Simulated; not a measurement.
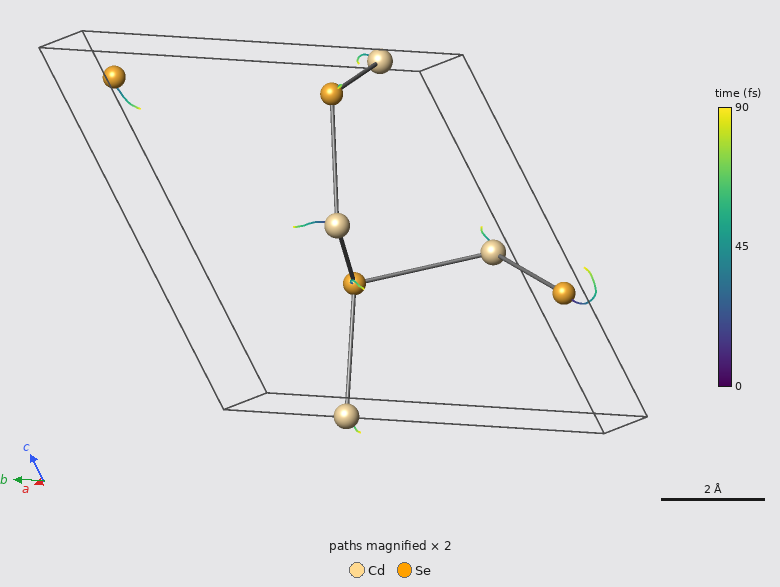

First-principles dynamics of an 8-atom cell of CdSe, 90 fs long. Lines trace each atom's path, coloured by time; spheres stand at the starting positions. The excursions are magnified 2 times. Seen from a free direction in the reduced simulation cell.

All numbers below come from DFT, PAW plane waves, PBE. Set-up: plane-wave cutoff 420 eV; k-point mesh 2 × 4 × 2; cold smearing 0.0588 eV; Langevin thermostat (NVT); set temperature 900 K; time step 1.5 fs.

How do the atoms move?

Answer. Root-mean-square distances from the starting positions over the second half, with the common drift of all atoms taken out: Se 0.27 Å, Cd 0.26 Å. The run lasts only 90 fs, too short to tell vibration from diffusion. The mean temperature in the second half is 932 K (standard deviation 270 K). The potential energy still changes at the end, so equilibrium isn't shown. The potential energy in the second half lies on average 86.2 meV per atom below the first frame. The first frame is far from relaxed (forces up to 3.5 eV/Å), so much of the motion is the structure settling.

Run time: the run behind this (8 atoms in its input) took 18 min (wall time) on 2 threads of Arm Neoverse N1, with a peak memory of 0.8 GiB. Launch command: `dft run input.yaml --threads 2 --pin off --max-ram 2560MiB --backend cpu --events-out ev --progress --plain --runs-dir out`. The host was shared, so the time is rough. The program was a development build.
